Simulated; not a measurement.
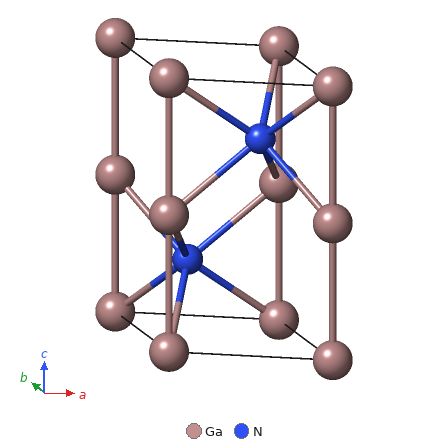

System: GaN, space group P6_3/mmc (No. 194) (cell built by us, not taken from a database). The picture shows the cell.

The given structure:
```yaml
crystal:
  lattice:
    - [2.96720, 0.00000, 0.00000]
    - [-1.48360, 2.56967, 0.00000]
    - [0.00000, 0.00000, 5.03293]
  atoms:
    - { symbol: Ga, position: [0.00000, 0.00000, 0.00000] }
    - { symbol: Ga, position: [0.00000, 0.00000, 0.50000] }
    - { symbol: N, position: [0.33333, 0.66667, 0.25000] }
    - { symbol: N, position: [0.66667, 0.33333, 0.75000] }
```

Computed with an electronic-structure code: Born effective charges by linear response at the zone centre, in units of the proton charge, Cartesian axes of the given cell; DFT, r2SCAN, plane waves, PAW. Level: r2SCAN, no spin polarisation.

- periodic directions: 3
- potentials: PAW
- wave cutoff: 500 eV
- k mesh: 9×9×4

Predict the mean Born effective charge of each atom. The cases: Ga 1; Ga 2; N 1; N 2.

All are equal in size, 3.51 e, and the charges add up to 0.00 e. Ga 1, Ga 2, N 1 and N 2 are equally anisotropic; for Ga 1: its diagonal components run from 3.43 to 3.67 e. The Born charge xx, in e, is 3.432 for Ga 1, 3.432 for Ga 2, −3.432 for N 1 and −3.432 for N 2. The Born charge zz, in e, is 3.668 for Ga 1, 3.668 for Ga 2, −3.668 for N 1 and −3.668 for N 2.

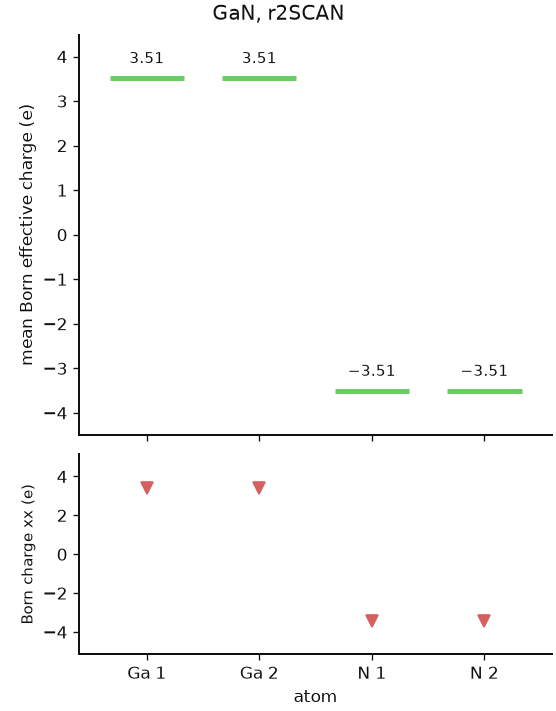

The run behind this (4 atoms in its input) took 48 s on 2 threads (processor not recorded). The program was a development build.
